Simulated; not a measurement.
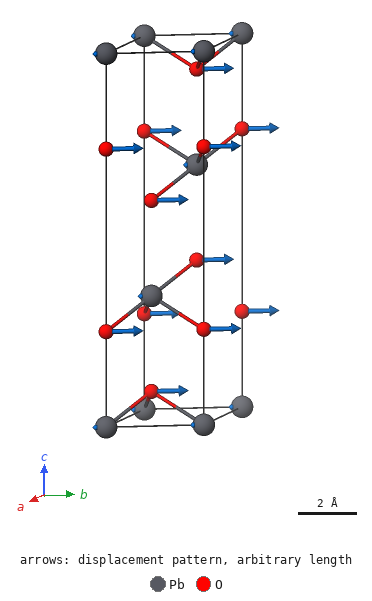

One vibrational mode of crystalline PbO2 (a generated structure) at the zone centre. Displacements are drawn as blue arrows; their common scale and sign are arbitrary. The picture is a ball-and-stick view of the conventional cell (3 times the calculation's cell), seen slightly off an axis. Lengths and directions refer to the drawn axes.

Level of theory: DFT PBE, scalar-relativistic, plane waves, PAW.

Input file:
```yaml
crystal:
  lattice:
    - [1.7232766895, 0.9949342606, 4.44610951]
    - [-1.7232766895, 0.9949342606, 4.44610951]
    - [0.0, -1.9898685212, 4.44610951]
  atoms:
    - { symbol: Pb, position: [0.0, 0.0, 0.0] }
    - { symbol: O, position: [0.2556365702, 0.2556365702, 0.2556365702] }
    - { symbol: O, position: [0.7443634298, 0.7443634298, 0.7443634298] }
basis:
  ecutwfc: 420
kpoints:
  mp_grid: { grid: [12, 12, 12] }
hamiltonian:
  xc: pbe
scf:
  occupations: { method: gaussian, width: 0.01 }
output:
  eigenvalues: true
phonons:
  method: dfpt
  eigenvectors: true
```

Command:
```bash
dft run input.yaml --threads 1 --pin off --max-ram 2048MiB --backend cpu --events-out ev --progress --plain --runs-dir out
```

Frequencies are those without the non-analytic (LO–TO) term.

### Describe the mode and give its frequency.

This is the E_u mode (doubly degenerate; one member of the set is drawn) at 305 cm⁻¹, the lowest optical level, infrared-active by symmetry. The O sublattice moves against the Pb sublattice, along b; it stretches short O–Pb bonds (2.24 Å); the kinetic energy is shared as O 87 %, Pb 13 %.

Cost: the PBE phonon run behind this took 2.9 min on one thread of Arm Neoverse V2, with a peak memory of 1.3 GiB. The host was shared, so the time is rough. The program was a development build.
